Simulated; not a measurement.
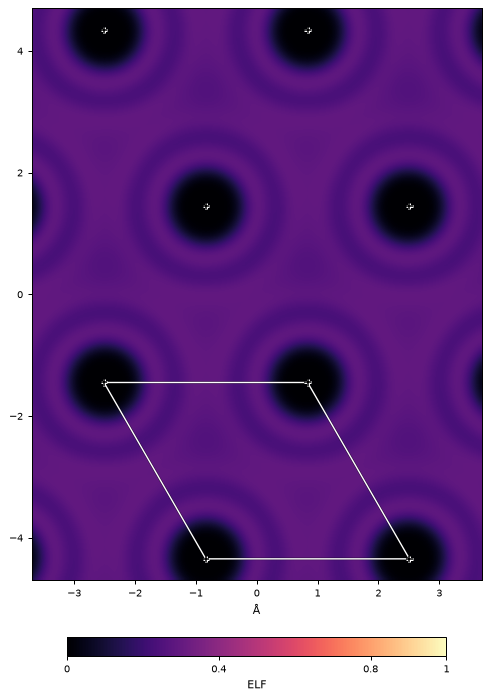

The ELF on a plane through atoms (crosses mark nuclei in the plane).

Computed with an electronic-structure code, DFT, r2SCAN, plane waves (500 eV) with PAW, scalar-relativistic.

Candidates:
A. Cs, a = 4.96 Å, b = 4.96 Å, c = 4.96 Å, α = 90.00°, β = 90.00°, γ = 90.00°. Space group Pm-3m; set up as Cs, simple cubic; a generated structure, not necessarily the stable one; changed on purpose from its base cell (volume × 0.96); computed without spin polarisation.
B. In, a = 3.35 Å, b = 3.35 Å, c = 10.84 Å, α = 90.00°, β = 90.00°, γ = 120.00°. Space group P6₃/mmc; set up as In, dhcp; a generated structure, not necessarily the stable one; a base cell at its own volume.
C. Al, a = 4.39 Å, b = 4.39 Å, c = 2.72 Å, α = 90.00°, β = 90.00°, γ = 120.00°. Space group P6/mmm; set up as Al, omega (AlB2-type); a generated structure, not necessarily the stable one; changed on purpose from its base cell (volume × 0.92); computed pressure about 8 GPa in this cell; computed without spin polarisation.

Which candidate gave the map?

Answer. Candidate B: In on the (001) plane of the conventional cell, which holds In. In–In (3.35 Å): the ELF is about 0.30 at the midpoint: no shared electron pair shows on this line.

Time and hardware: 3 timed runs behind this (r2SCAN equation of state) took 10 to 39 s of wall time each, on one thread of Intel Xeon Platinum 8259CL (Skylake/Cascade Lake). Launch command: `dft run input.yaml --threads 1 --pin off --max-ram 3584MiB --backend cpu --events-out ev --progress --plain --runs-dir out`. The hosts were shared, so the times are rough. The program was a development build.
